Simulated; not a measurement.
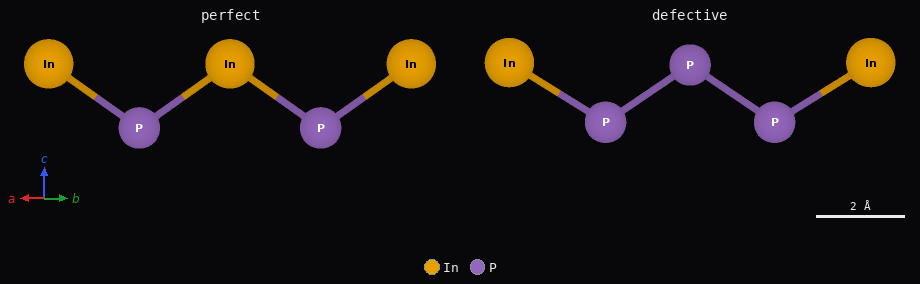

Left: perfect InP. Right: the same region with one point defect, after relaxing the atoms in a supercell of 64 sites. A ball-and-stick model of the atoms within 4.6 Å of one point, in a slice 3.4 Å thick across the line of sight, seen along [110].

Level of theory: DFT, PBEsol, PAW, plane waves. (plane-wave cutoff 420 eV; k-point mesh 1 × 1 × 1; mesh shifted by (0.25, 0.25, 0.25); collinear spin) Fermi-Dirac smearing of 0.01 eV. A uniform background neutralises the charged cell. The axes drawn are those of the host's conventional cell.

> Which defect is it?

An indium atom is replaced by phosphorus.

The charge state of the cell is +1.

> What does the relaxation do around it?

In the host the In atom has 4 P at 2.55 Å; the P atom ends with 4 P at 2.28 to 2.34 Å. Of the host's atoms, a phosphorus atom moves furthest from its site, by 0.31 Å. The cell's net moment is 1.00 μB.

Limits of the set-up: the cell is charged, on a uniform background, and energies carry no finite-size correction.

Time and hardware: the PBEsol relaxation behind this (64 atoms in its input) needed 6 s of wall time on one NVIDIA GB200 GPU, with 8 threads of Arm Neoverse V2. The machine was shared, and the program was a development build.
